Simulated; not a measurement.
In₁₆BiP₁₅, 64 atoms, a = 11.85 Å, b = 11.85 Å, c = 11.85 Å, α = 90.00°, β = 90.00°, γ = 90.00°.

Space group I-43m; a generated structure, not necessarily the stable one.

Theory: DFT PBEsol, scalar-relativistic, plane waves, PAW.

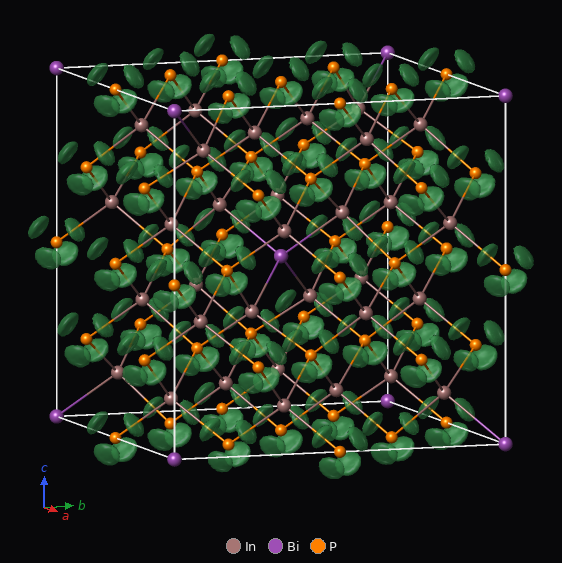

In₁₆BiP₁₅. Isosurface of the electron localisation function at 0.85 (green), seen slightly off an axis. Core shells and regions of very low density are left out. Sticks mark near contacts.

Q: Where are the electrons localised?

A: The surface consists of 120 lobes of the valence shell of P pointing towards In (polar bonds), counted in one cell of 64 atoms. Regions shared between cells count once.

Values along the shortest contacts:
In–P (2.54 Å): the ELF peaks at about 0.90 in the valence shell of P, 0.9 Å from its nucleus, and is about 0.55 at the midpoint. In–Bi (2.80 Å): the ELF reaches about 0.55 near the midpoint.

Q: Does the calculation give a band gap?

A: It is gapped, with a Kohn–Sham gap of 0.30 eV on the k-point mesh, an upper bound to the gap of this method.

A run of the calculation behind this (32 atoms in its input) needed 49 s of wall time on 8 threads of Intel Xeon at 2.1 GHz (Emerald Rapids), with a peak memory of 4.2 GiB. The host was shared, so the time is rough. The program was a development build.
